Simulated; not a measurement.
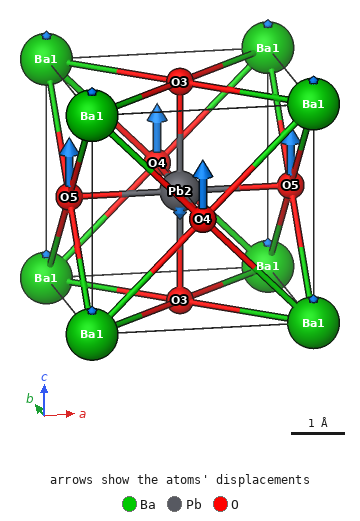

One vibrational mode of crystalline BaPbO3 (a generated structure) at a fixed volume at the zone centre. Displacements are drawn as blue arrows; their common scale and sign are arbitrary. A ball-and-stick model of the cell of the calculation, seen slightly off an axis.

Method: DFT r2SCAN, scalar-relativistic, plane waves, PAW. (plane-wave cutoff 500 eV; k-point mesh 8 × 8 × 8; occupations fermi dirac; smearing width 0.15 eV; no spin polarisation)

The frequencies depend somewhat on the k-mesh and the smearing.

**Describe the mode and give its frequency.**

This is the T₁u mode (triply degenerate; one member of the set is drawn) at 4.62 THz, optical level 3 of 4, counted from below, infrared-active by symmetry. All motion is along c; the kinetic energy is shared as O 63 %, Pb 29 %, Ba 8 %. In this calculation the crystal has no gap, so free carriers would screen its infrared response.

Time and hardware: the r2SCAN phonon run behind this needed 19 min of wall time on 2 threads of Intel Xeon at 2.5 GHz (Skylake/Cascade Lake), with a peak memory of 4.7 GiB. The host was shared with other jobs. The program was a development build.
